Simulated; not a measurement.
Molecular dynamics, with input and output: H₁₇O₈F (part 2 of 2)

H₁₇O₈F (disordered cell, 26 atoms in the cell); DFT PBEsol, scalar-relativistic, plane waves, PAW, no spin polarisation; cutoff 420 eV, 1×1×1 k-mesh, Fermi–Dirac smearing of 0.05 eV. It belongs to a series of runs on one base structure; here: dynamics from the last frame of the run before.

**The program's output, continued**
```
md step    63: t =    47.25 fs  T =   269.2 K  F+E_penalty+E_count = -5557.40062242 eV  E_kin = 0.904712 eV  (5 SCF iters)
md step    64: t =    48.00 fs  T =   280.5 K  F+E_penalty+E_count = -5557.43950076 eV  E_kin = 0.942581 eV  (5 SCF iters)
md step    65: t =    48.75 fs  T =   275.4 K  F+E_penalty+E_count = -5557.43692110 eV  E_kin = 0.925451 eV  (5 SCF iters)
md step    66: t =    49.50 fs  T =   274.4 K  F+E_penalty+E_count = -5557.40097068 eV  E_kin = 0.922081 eV  (6 SCF iters)
md step    67: t =    50.25 fs  T =   259.9 K  F+E_penalty+E_count = -5557.35901084 eV  E_kin = 0.873437 eV  (6 SCF iters)
md step    68: t =    51.00 fs  T =   252.6 K  F+E_penalty+E_count = -5557.33706554 eV  E_kin = 0.848828 eV  (5 SCF iters)
md step    69: t =    51.75 fs  T =   260.2 K  F+E_penalty+E_count = -5557.34679645 eV  E_kin = 0.874556 eV  (5 SCF iters)
md step    70: t =    52.50 fs  T =   273.6 K  F+E_penalty+E_count = -5557.38539347 eV  E_kin = 0.919595 eV  (7 SCF iters)
md step    71: t =    53.25 fs  T =   290.0 K  F+E_penalty+E_count = -5557.44060051 eV  E_kin = 0.974590 eV  (6 SCF iters)
md step    72: t =    54.00 fs  T =   306.8 K  F+E_penalty+E_count = -5557.49709615 eV  E_kin = 1.031091 eV  (6 SCF iters)
md step    73: t =    54.75 fs  T =   313.5 K  F+E_penalty+E_count = -5557.53851664 eV  E_kin = 1.053752 eV  (5 SCF iters)
md step    74: t =    55.50 fs  T =   311.6 K  F+E_penalty+E_count = -5557.55069477 eV  E_kin = 1.047196 eV  (5 SCF iters)
md step    75: t =    56.25 fs  T =   309.7 K  F+E_penalty+E_count = -5557.53239591 eV  E_kin = 1.040867 eV  (5 SCF iters)
md step    76: t =    57.00 fs  T =   294.9 K  F+E_penalty+E_count = -5557.49885973 eV  E_kin = 0.991034 eV  (6 SCF iters)
md step    77: t =    57.75 fs  T =   285.2 K  F+E_penalty+E_count = -5557.47009554 eV  E_kin = 0.958624
[...]
SCF iter   3: F=—  HF=-5557.134064 eV  |F-HF|=—  |Δ(HF+E_count)|=   5.36e-5  Δρ=4.82e-4  dr2=2.59e-4  ethr=1.67e-6  ⟨swp⟩=2.0  Hψ=96  notcnv=0
SCF iter   4: F=—  HF=-5557.134103 eV  |F-HF|=—  |Δ(HF+E_count)|=   3.91e-5  Δρ=6.84e-5  dr2=1.26e-5  ethr=3.60e-7  ⟨swp⟩=2.0  Hψ=97  notcnv=0
SCF iter   5: F=—  HF=-5557.134150 eV  |F-HF|=—  |Δ(HF+E_count)|=   4.73e-5  Δρ=4.64e-5  dr2=4.67e-6  ethr=1.75e-8  ⟨swp⟩=2.0  Hψ=96  notcnv=0
SCF iter   6: F=—  HF=-5557.134150 eV  |F-HF|=—  |Δ(HF+E_count)|=   2.33e-7  Δρ=1.00e-5  dr2=2.18e-7  ethr=6.49e-9  ⟨swp⟩=2.0  Hψ=91  notcnv=0
SCF iter   7: F=-5557.134150 eV  HF=-5557.134150 eV  |F-HF|=6.80e-9  |Δ(HF+E_count)|=   2.34e-7  Δρ=1.88e-6  dr2=9.05e-9  ethr=3.61e-11  ⟨swp⟩=3.0  Hψ=226  notcnv=0
SCF 401 converged in 7 iterations: F = -5557.134150 eV  dr2 = 9.05e-9
md step   400: t =   300.00 fs  T =   252.4 K  F+E_penalty+E_count = -5557.13415026 eV  E_kin = 0.848281 eV  (7 SCF iters)
```

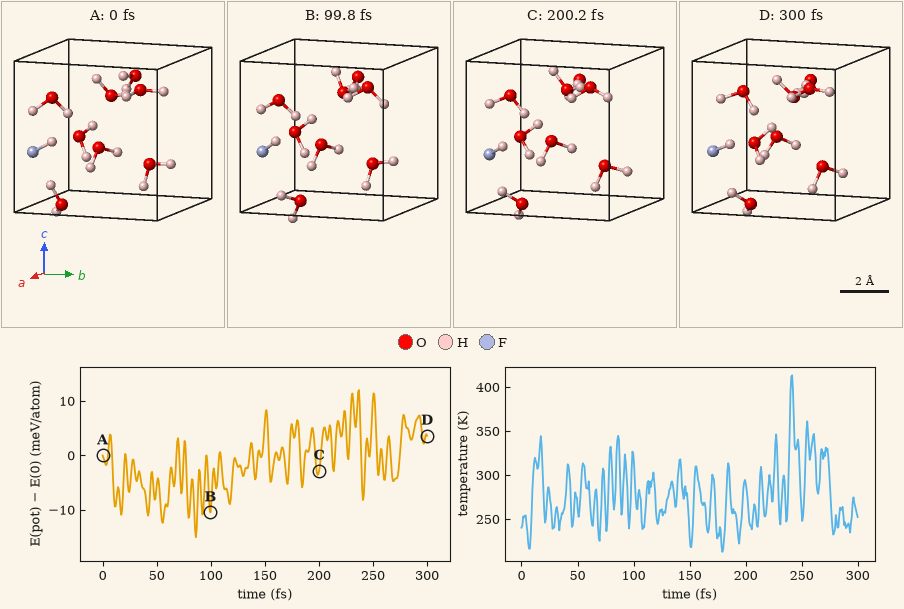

Frames of the molecular dynamics (ball-and-stick, simulation cell, seen slightly off an axis) above the curves, on which the letters mark them. The trajectory kept here has 401 frames over 300 fs. The temperature starts at 240 K, ranges from 213 to 413 K and averages 279 K over the second half. The potential energy ends 3.6 meV/atom above its first value. With the common drift removed, the root-mean-square displacement is 0.62 Å, and H15 has moved furthest (1.22 Å).

```
SCF converged after 7 iterations
Free energy (F): -5557.134150 eV
Harris-Foulkes:  -5557.134150 eV  (|F-HF|=6.80e-9)
Internal energy: -5557.134150 eV  (E = F + TS)
E sigma→0 (E₀):  -5557.134150 eV
Fermi energy:    -0.510286 eV
--- Per-component energies (eV) ---
  E_band       = -718.055446
  E_kinetic    = 1832.968434
  E_local      = -6352.528558  (includes V_loc(G=0)·N_el)
  E_nonlocal   = 489.920611
  E_hartree    = 2355.877804
  E_xc         = -802.286766
  E_vxc        = -1031.815513  (∫ρ·V_xc dr)
  E_paw        = -1426.340883  (= ΣΔE_a)
  E_vpaw       = -368.360496  (= ΣTr[D̂ρ^β])
  E_aug_tail   = 0.003133  (compensation charges beyond the density's cutoff)
  E_ewald      = -1655.072671
  E_core_change = 0.324746  (= ΣΔE_core)
  E_smearing   = -0.000000  (= −TS)
  E_closure    = 0.000000  (closes the sum)
  Σ components = -5557.134150   (vs F -5557.134150, Δ=0.00e0)
--- Forces (eV/Å), atoms counted from 1 ---
  atom   1  O      0.97415579     1.57463475     0.05689135
  atom   2  H     -0.62630878     0.23513537     0.12831354
  atom   3  H     -0.32723829    -1.75631421    -0.15212642
  atom   4  O     -0.49515425    -0.01279753     0.02982208
  atom   5  H     -0.36535368     0.08286995    -0.06745627
  atom   6  H      0.66948414    -0.10523244    -0.03117880
  atom   7  O      1.70250310    -0.76374814    -2.19987583
  atom   8  H     -0.25890364     0.64500964    -0.16591387
  atom   9  H     -0.89303377     0.45426792     1.71271821
  atom  10  O     -0.37985560    -0.69868034     1.12994922
  atom  11  H     -0.03223000     0.10186209    -0.10175220
  atom  12  H      0.06615611     0.15410292    -0.45200134
  atom  13  O      0.43598831    -2.35514642     0.61142625
  atom  14  H     -0.08852268     0.59919811    -0.52975832
  atom  15  H     -0.48590544     1.21958351     0.61435405
  atom  16  O      0.02638790    -0.28283272     1.08349889
  atom  17  H     -0.27933831    -0.61410378    -0.01695253
  atom  18  H      0.61577692     0.70967392    -0.50140482
  atom  19  O      0.46965130    -0.00193265    -0.62487327
  atom  20  H     -0.30939134     0.18063363    -0.27397581
  atom  21  H     -0.07938256     0.17447114    -0.01900388
  atom  22  O      0.98516472     1.57463667     1.70996989
  atom  23  H     -1.15969823    -0.10954908    -0.50278755
  atom  24  H     -0.25270338    -1.06946713    -0.89164199
  atom  25  F     -0.39707757    -0.56449589    -0.27955579
  atom  26  H      0.48485411     0.62820293    -0.26667612
  max |Σ_I F_I| component: 2.49e-5 eV/Å
--- MD trajectory: 400 steps, t = 0.0 → 300.0 fs ---
  final state: T = 252.4 K   F+E_penalty+E_count = -5557.13415026 eV   E_kin = 0.848281 eV
```

**Trajectory as extended XYZ (Å, eV, eV/Å), 4 of the 401 frames kept, from step=0 to step=400**
```
26
Lattice="6.4951 0.0000 0.0000 0.0000 6.4951 0.0000 0.0000 0.0000 6.4951" Properties=species:S:1:pos:R:3:forces:R:3 step=0 time_fs=0.0 energy=-5557.22851 temperature=240.4
O    -0.6573    5.4761    5.4649   -0.6013   1.3021   0.0037
H     0.2708    5.1902    5.3014   -0.0998   0.1945  -0.1737
H    -0.7768    6.4857    5.4353    0.5646  -1.6586   0.1239
O     4.7392    1.4900    0.1611    0.6863   1.2843   0.0730
H     5.0083    1.0902    1.0154    0.1059  -0.4816   0.3658
H     4.0511    0.9837   -0.2651   -0.9603  -0.9216  -0.6910
O     0.5924    3.9037    1.4281    0.1496  -0.1576   0.4557
H     0.5925    4.8673    1.4792   -0.1162   0.4148   0.0497
H     0.7175    3.6809    0.4833    0.0261  -0.1202  -1.0052
O     5.9398    2.7347    3.3337   -0.4931  -2.2430   1.8345
H     5.0339    3.0022    3.6800   -0.1311   0.3995   0.2988
H     6.1888    3.1580    2.5135    0.4507   1.1232  -1.5953
O     3.2294    0.4732    4.4813    1.2637  -1.9391  -0.0486
H     2.9362    1.0857    3.8001   -0.2949   0.9274  -0.8706
H     3.8052   -0.1802    3.9577   -0.9631   1.1999   0.9055
O     4.0325    3.4700    4.8437    0.3887   0.2446   0.8002
H     4.5373    4.3139    5.0050   -0.0338   0.2254  -0.0230
H     4.4060    2.9449    5.6016   -0.1314  -0.3419  -0.1790
O     2.7206    2.3991    2.3640   -0.0979  -0.1747   0.0841
H     1.9422    2.9524    2.0827    0.4567  -0.1104  -0.0961
H     3.2886    2.2431    1.5824   -0.2120   0.1077  -0.0251
O     1.2903    3.5244    5.3076   -1.4212   0.2359   0.5607
H     2.2263    3.3290    5.4268    0.9027  -0.1485  -0.7518
H     0.8426    2.9458    4.6399    0.3247   0.2808   0.1492
F     5.5486    0.4806    2.4866   -0.1105   0.3222   0.2516
H     5.6770    1.3957    2.9920    0.3469   0.0347  -0.4971
26
Lattice="6.4951 0.0000 0.0000 0.0000 6.4951 0.0000 0.0000 0.0000 6.4951" Properties=species:S:1:pos:R:3:forces:R:3 step=133 time_fs=99.8 energy=-5557.50058 temperature=324.1
O    -0.1725    5.6797    5.5625   -0.3119   0.8127  -0.9860
H     0.4366    5.0090    5.1725    0.4758  -0.1018   0.1278
H    -0.1904    6.4173    4.8842    0.1077  -0.8810   0.8344
O     3.8013    1.6678    0.0978   -0.2235  -0.9026  -1.2128
H     4.5302    1.0805    0.3994   -0.1899   0.2127   0.1700
H     3.4110    1.1692   -0.7316    0.4648   0.4567   0.6440
O     0.5490    3.7160    1.3374    0.0951  -1.1168  -0.0548
H     0.5518    4.6594    1.4931   -0.0356   0.8613  -0.0789
H     0.9183    3.5577    0.4278   -0.1407   0.1390  -0.0067
O     6.0478    2.2698    3.4168    0.0943   0.8203   0.0541
H     5.2873    2.7489    3.8853    0.2069   0.3397   0.1371
H     6.2667    2.7950    2.5759   -0.0348  -0.0910   0.4283
O     3.0857    0.4122    4.2463    0.3386  -0.9593   1.4596
H     2.8987    1.1100    3.5853    0.0622   0.5114  -0.9716
H     3.8777   -0.0895    3.9429   -0.6114   0.4382  -0.1902
O     4.4180    3.8530    4.9612    0.1020   0.2381   0.5131
H     5.0726    4.5645    5.2901   -0.6507  -0.3928  -0.2608
H     4.0830    3.3876    5.7783    0.6011  -0.1672  -0.4111
O     2.7564    2.2198    2.3930   -0.3520   0.1507  -0.0308
H     1.9676    2.7106    2.0949   -0.3205   0.3928   0.3343
H     3.0626    1.8944    1.4992    0.5148  -0.2170  -0.0248
O     1.4963    3.4070    5.1819   -0.4465  -0.2915  -0.7038
H     2.3678    3.6502    4.7893   -0.1283  -0.0548   0.0781
H     1.0209    2.8233    4.5072    0.3955   0.5745   0.6587
F     5.0976    0.4349    2.3362   -0.1206  -0.9625  -0.3359
H     5.5017    1.1893    2.8803    0.1075   0.1901  -0.1711
26
Lattice="6.4951 0.0000 0.0000 0.0000 6.4951 0.0000 0.0000 0.0000 6.4951" Properties=species:S:1:pos:R:3:forces:R:3 step=267 time_fs=200.2 energy=-5557.30140 temperature=289.4
O     0.0713    5.5372    5.5038   -0.3732   2.5725   0.0434
H     0.6818    4.9191    5.0985    1.0095  -0.8505  -0.5636
H     0.4090    6.4540    5.1767   -0.5712  -1.9637   0.4612
O     3.8013    1.3909   -0.1318   -0.6763  -1.2329   0.2666
H     4.1510    0.6201    0.4094   -0.0209   0.9843  -0.2817
H     3.0911    0.9693   -0.7273    0.8441   0.6053   0.1694
O     0.7230    3.9768    1.1976   -0.1758  -0.2458  -0.5263
H     0.4003    4.8816    0.9579    0.1097  -0.3090   0.1982
H     0.8406    3.5894    0.2907    0.2299   0.0116   0.3557
O     6.0439    2.1587    3.1281   -0.3210  -0.7742   0.3741
H     5.3681    2.7022    3.5936   -0.0873   0.4286   0.5155
H     6.4292    2.7246    2.4418    0.1315   0.6743  -0.6862
O     2.3193    0.2965    4.2483    0.2042  -1.2048   0.7304
H     2.3166    0.9296    3.5119    0.1432   0.8100  -0.8369
H     2.9101   -0.4255    3.9375   -0.2773   0.3800   0.1732
O     4.6208    3.7394    5.0214   -0.1025   0.2191   0.1955
H     5.1760    4.5617    5.2542   -0.3695  -0.9211   0.0267
H     4.5346    3.0932    5.7790    0.2914   0.4041  -0.4242
O     2.6000    2.2652    2.4386   -0.5853   0.5697  -0.5630
H     1.9664    2.9495    2.0725    0.4392  -0.2385   0.2924
H     3.0279    1.9463    1.6098    0.2254  -0.2118  -0.1326
O     1.8063    3.2453    5.0070   -0.4746   1.8239   2.4705
H     2.7387    3.5071    4.9643    0.7852   0.2067  -0.0151
H     1.6729    2.7128    4.2644   -0.5305  -1.5796  -2.1967
F     4.8538    0.3043    2.0893    0.0428  -0.0813   0.1094
H     5.3336    1.0879    2.5439    0.1098  -0.0768  -0.1560
26
Lattice="6.4951 0.0000 0.0000 0.0000 6.4951 0.0000 0.0000 0.0000 6.4951" Properties=species:S:1:pos:R:3:forces:R:3 step=400 time_fs=300.0 energy=-5557.13415 temperature=252.4
O    -0.0959    4.9781    5.2868    0.9742   1.5746   0.0569
H     0.7571    4.4745    5.0030   -0.6263   0.2351   0.1283
H     0.1319    5.9672    5.2340   -0.3272  -1.7563  -0.1521
O     4.1522    1.4464   -0.1914   -0.4952  -0.0128   0.0298
H     4.6863    0.7971    0.3284   -0.3654   0.0829  -0.0675
H     3.3744    0.9939   -0.6387    0.6695  -0.1052  -0.0312
O     0.7661    3.4220    1.0339    1.7025  -0.7637  -2.1999
H     0.1981    4.1343    0.7023   -0.2589   0.6450  -0.1659
H     1.2388    3.1477    0.1195   -0.8930   0.4543   1.7127
O     5.8211    2.2490    2.7245   -0.3799  -0.6987   1.1299
H     5.2777    2.8274    3.3308   -0.0322   0.1019  -0.1018
H     6.4113    2.7216    2.0919    0.0662   0.1541  -0.4520
O     2.3653    0.4318    4.3328    0.4360  -2.3551   0.6114
H     2.6083    1.0102    3.5731   -0.0885   0.5992  -0.5298
H     2.6915   -0.4626    4.0096   -0.4859   1.2196   0.6144
O     4.4102    3.5038    4.5563    0.0264  -0.2828   1.0835
H     5.0743    4.2312    4.8592   -0.2793  -0.6141  -0.0170
H     4.4139    2.7354    5.2490    0.6158   0.7097  -0.5014
O     2.8047    2.1121    2.5438    0.4697  -0.0019  -0.6249
H     2.2100    2.7616    2.1298   -0.3094   0.1806  -0.2740
H     3.3872    1.7825    1.8229   -0.0794   0.1745  -0.0190
O     1.8732    3.3054    4.8976    0.9852   1.5746   1.7100
H     2.9188    3.4926    4.8489   -1.1597  -0.1095  -0.5028
H     1.6757    2.6174    4.2805   -0.2527  -1.0695  -0.8916
F     5.0595    0.0788    2.1318   -0.3971  -0.5645  -0.2796
H     5.3561    0.9617    2.5212    0.4849   0.6282  -0.2667
```

**Summary**

- outcome: finished
- mean temperature over the second half: 279 K
- trajectory: 400 steps, 300 fs
- ensemble: nvt_langevin
- temperature in the input: 250.0 K
- time step: 0.75 fs
- electrons treated: 72
- potential energy (free energy of the electrons) (last step): −5557.1342 eV
- Fermi energy (last step): −0.510 eV
- largest force (length of the vector) (last step): 2.885 eV/Å
- hardware: 1 thread of Arm Neoverse V2, 24 GiB of memory available, shared host
- wall time: 7.7 min
- peak memory: 0.35 GiB

The input asks for low accuracy. The k-point mesh may be coarse for a cell of this size, so the results may not be converged. So short a trajectory is not equilibrated. The logged temperature at the start can lie below the typed one, since it is counted over all degrees of freedom.
